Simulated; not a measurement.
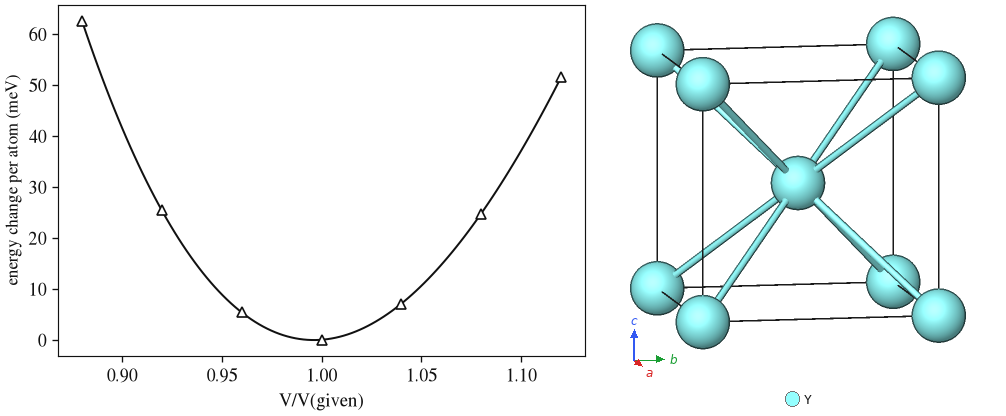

The picture above shows the energy change per atom against V/V(given) for Y, space group Im-3m (No. 229). The conventional cell is drawn beside the plot.

The given structure:
```cif
data_structure
_symmetry_space_group_name_H-M 'P 1'
_symmetry_Int_Tables_number 1
_cell_length_a 3.5380
_cell_length_b 3.5380
_cell_length_c 3.5380
_cell_angle_alpha 109.471
_cell_angle_beta 109.471
_cell_angle_gamma 109.471
_cell_volume 34.09
loop_
_atom_site_label
_atom_site_type_symbol
_atom_site_fract_x
_atom_site_fract_y
_atom_site_fract_z
_atom_site_occupancy
Y1 Y 0.00000 0.00000 0.00000 1
```

Method: plane-wave DFT, scalar-relativistic PAW made under PBE with cores redone for the functional, no dispersion; the given relaxed cell is scaled uniformly, energy at zero smearing counts from the unscaled cell, pressure at the given Fermi-Dirac smearing is positive in compression. Level: revPBE, no spin polarisation.

wave cutoff 420 eV; smearing width 0.1 eV; k mesh 18×18×18.

V(given) is 34.09 Å³/atom.

From this curve and the settings, what does the calculation give for the pressure at the same points?

The pressure falls from 5.65 GPa at V/V(given) 0.88 to −3.49 GPa at 1.12, and changes sign near 1.00.

| V/V(given) | pressure (GPa) |
| --- | --- |
| 0.88 | 5.65 |
| 0.92 | 3.46 |
| 0.96 | 1.59 |
| 1.00 | 0.00 |
| 1.04 | −1.36 |
| 1.08 | −2.51 |
| 1.12 | −3.49 |

Run times: 7 timed runs behind this (revPBE equation of state) needed 1.3 to 2.2 s of wall time each (median 1.7 s), on 2 threads (processor not recorded). The program was a development build.
